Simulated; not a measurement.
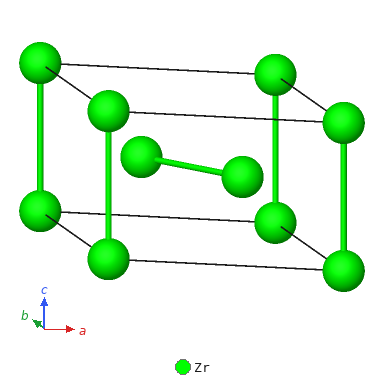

System: Zr, space group P6/mmm (No. 191). The picture shows the conventional cell.

The given structure:
```xyz
3
Lattice="5.0426 0.0000 0.0000 -2.5213 4.3670 0.0000 0.0000 0.0000 3.1532" Properties=species:S:1:pos:R:3 pbc="T T T"
Zr   -2.5213    4.3670    0.0000
Zr    0.0000    2.9114    1.5766
Zr    2.5213    1.4557    1.5766
```

One of the inputs:
```
crystal:
  lattice:
    - [4.9744646479, 0.0, 0.0]
    - [-2.487232324, 4.3080127553, 0.0]
    - [0.0, 0.0, 3.1105743143]
  atoms:
    - { symbol: Zr, position: [0.0, 1.0, 0.0] }
    - { symbol: Zr, position: [0.3333333333, 0.6666666667, 0.5] }
    - { symbol: Zr, position: [0.6666666667, 0.3333333333, 0.5] }
hamiltonian:
  xc: r2scan
  pseudopotentials:
    kind: paw
    paw:
      Zr: "pseudopotentials/Zr.paw"
basis:
  ecutwfc: 500
  fft_grid_basis: typed
kpoints:
  mp_grid: { grid: [8, 8, 11], shift: [0, 0, 0] }
magnetization:
  spin_polarized: false
scf:
  occupations: { method: fermi_dirac, width: 0.1 }
  lower_state_search: "off"
output:
  stress: true
```

Run as:
```bash
dft run input.yaml --threads 1 --pin off --max-ram 3584MiB --backend cpu --events-out ev --progress --plain --runs-dir out
```

Computed with an electronic-structure code: plane-wave DFT, scalar-relativistic PAW made under PBE with cores redone for the functional, no dispersion; the given relaxed cell is scaled uniformly, energy at zero smearing counts from the unscaled cell, pressure at the given Fermi-Dirac smearing is positive in compression. Level: r2SCAN, no spin polarisation.

```
       setting   value
   wave cutoff  500 eV
smearing width  0.1 eV
        k mesh  8×8×11
```

V(given) is 23.15 Å³/atom.

What does the calculation give for the energy change per atom and pressure against V/V(given)? The V/V(given) takes the values 0.88, 0.92, 0.96, 1.00, 1.04, 1.08, 1.12.

A third-order Birch–Murnaghan fit gives V0 = 23.14 Å³/atom, B0 = 97.6 GPa and B′ = 3.4. The energy change per atom is 121 meV at V/V(given) 0.88 and 86 meV at 1.12; the lowest computed point is at V/V(given) 1.00 (0 meV), and no other minimum shows. The pressure falls from 15.45 GPa at V/V(given) 0.88 to −9.05 GPa at 1.12, and changes sign near 1.00.

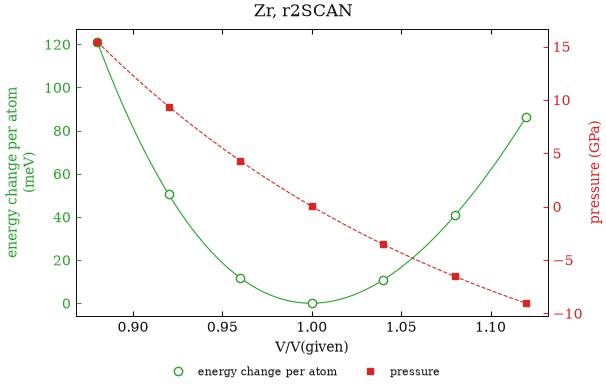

Time and hardware: 7 timed runs behind this (r2SCAN equation of state; inputs of 3 atoms) needed 17 to 20 s of wall time each (median 19 s), on one thread of Intel Xeon Platinum 8259CL (Skylake/Cascade Lake). The hosts were shared, and the program was a development build.
